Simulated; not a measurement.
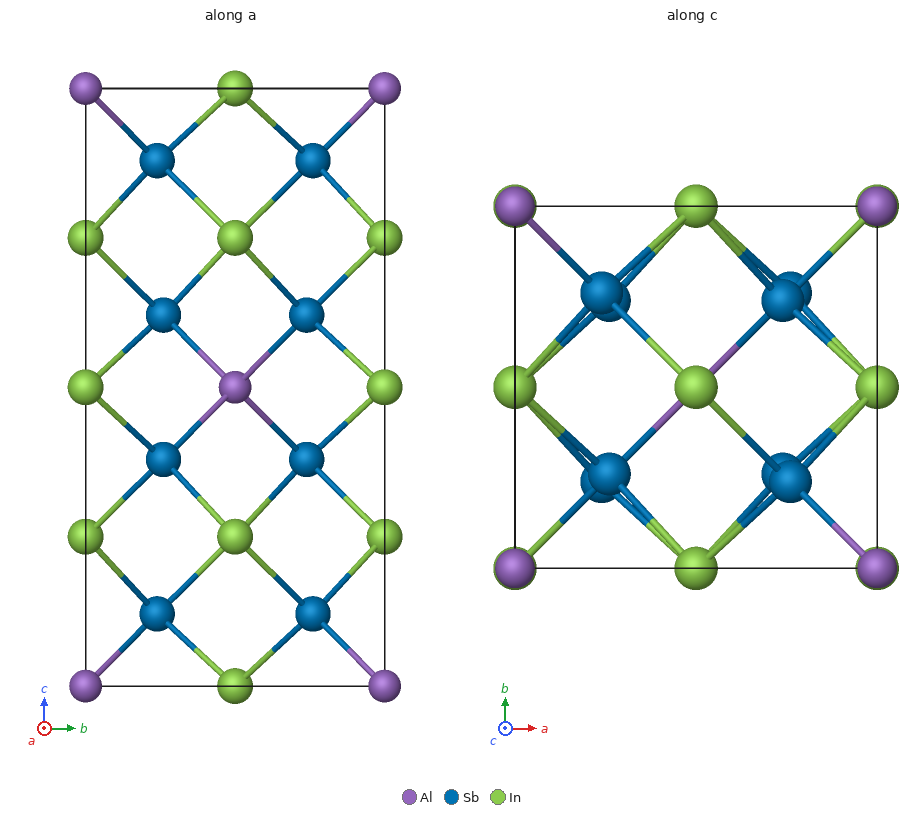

This ball-and-stick model is shown along the a axis and along the c axis. The edges of the conventional unit cell are marked.

AlIn3Sb4, space group I-42m (No. 121), a = 6.46 Å, b = 6.46 Å, c = 12.90 Å, α = 90.00°, β = 90.00°, γ = 90.00°.

Computational set-up: unnamed code, difference of finished runs, DFT, r2SCAN, plane waves, PAW, a kinetic-energy cutoff of 500 eV.

Metal or not?

A semiconductor at this level, with a gap of 0.51 eV.

Provenance: a structure type filled with these elements by a generator (whether the compound takes this form wasn't checked). Earlier steps of the study may have refined or changed the cell and positions. It was run through an electronic-structure code as a DFT input.
